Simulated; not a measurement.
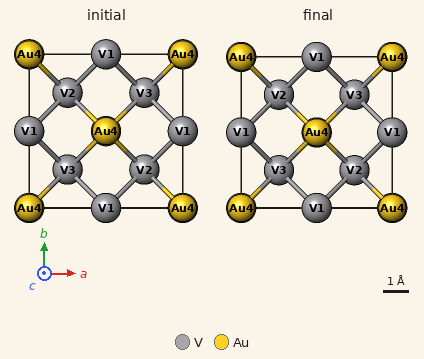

The structure of a crystal of V$_{3}$Au (built on the BiF3 (D0_3)_225 type) (coarse preliminary run) before (left) and after (right) a relaxation, at one scale.

The picture is a ball-and-stick view of the conventional cell (4 times the calculation's cell), seen along the c axis. Lengths and directions refer to the drawn axes.

Case: BiF3 (D0_3) type (Fm-3m, No. 225).

These are results of DFT PBE, scalar-relativistic, plane waves, PAW, not measurements.

Input file:
```yaml
crystal:
  lattice:
    - [0.0, 3.126979135, 3.126979135]
    - [3.126979135, 0.0, 3.126979135]
    - [3.126979135, 3.126979135, 0.0]
  atoms:
    - { symbol: V, position: [0.5, 0.5, 0.5], spin: -0.48 }
    - { symbol: V, position: [0.25, 0.25, 0.25], spin: 0.86 }
    - { symbol: V, position: [0.75, 0.75, 0.75], spin: 0.86 }
    - { symbol: Au, position: [0.0, 0.0, 0.0], spin: 0.11 }
basis:
  ecutwfc: 420
kpoints:
  mp_grid: { grid: [6, 6, 6] }
hamiltonian:
  xc: pbe
scf:
  occupations: { method: gaussian, width: 0.1 }
  lower_state_search: "off"
output:
  forces: true
  stress: true
  eigenvalues: true
  populations: true
magnetization:
  spin_polarized: true
relax:
  adjacent_minimum: "off"
  f_tol: 0.04
  max_steps: 70
  cell: { stress_tol: 0.4 }
```

Run as
```bash
dft run input.yaml --threads 1 --pin off --max-ram 2560MiB --backend cpu --events-out ev --progress --plain --runs-dir out
```

> Summarise the run.

The atoms keep their places relative to the cell (all moves are under 0.005 Å). The volume changes by −5.0 %, with a = b = c 6.254 → 6.148 Å (−1.7 %). Near-neighbour distances that change, for instance: V1–V2 2.708 → 2.662 Å, V2–Au4 2.708 → 2.662 Å. The space group stays Fm-3m (No. 225). The energy falls by 83.6 meV per cell of the calculation in 3 accepted moves (4 points after the start). All forces vanish by symmetry, so only the cell relaxes. The pressure goes from −7.31 to 0.06 GPa. At 1 point the geometry stayed and the basis and grid were re-selected for the new cell (energy shift of 1.4 meV per cell of the calculation at most each time). The program noted that the starting moments weren't kept. The run took 41 s on 1 thread of Arm Neoverse V2 (shared host), peak memory 0.38 GiB.
